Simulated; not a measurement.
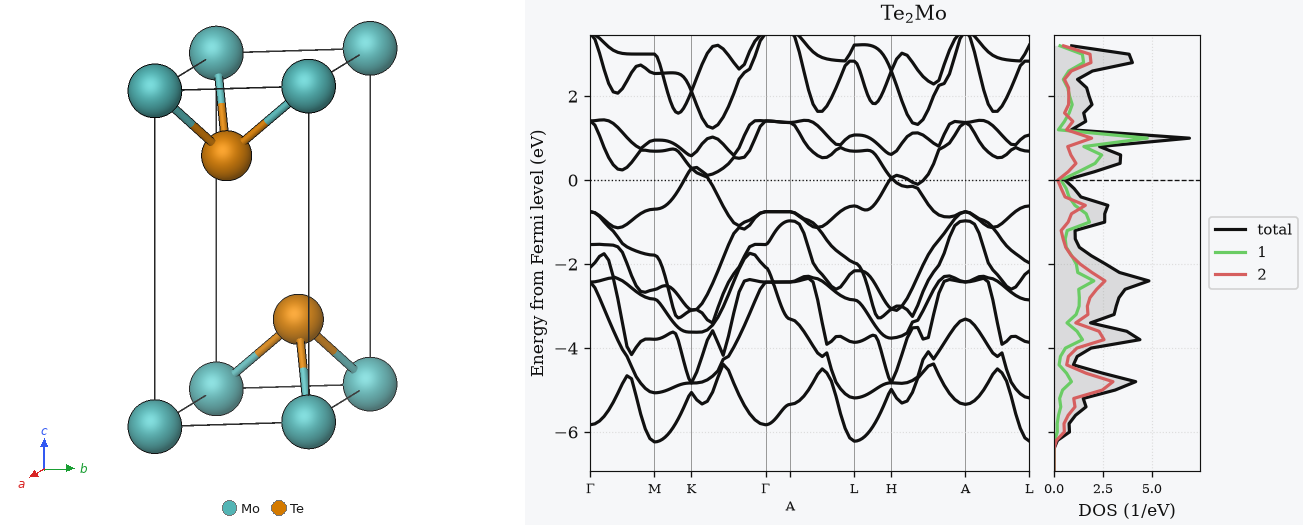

Band structure and density of states, beside the structure. Energies are counted from the Fermi level. The path runs straight from each named point to the next. The partial curves are projected on Löwdin-orthogonalised atomic shells.

System: Te2Mo, space group P-3m1 (No. 164), 3 atoms in the cell.

Method: DFT, PBE, PAW with the program's default frozen-core files, scalar-relativistic, no spin polarisation, 12×12×7 k mesh, 420 eV cutoff.

Question: The numbered curves are projections. Which is which? The candidates: Mo 4d, Te 5p.

Answer: 1 is Mo 4d; 2 is Te 5p.

Question: Does this material conduct, going by its bands?

Answer: A metal: bands cross the Fermi level along this path.

The run behind this (3 atoms in its input) took 33 s of wall time on one thread of Intel Xeon Platinum 8488C (Sapphire Rapids). The host was shared with other jobs. The program was a development build.
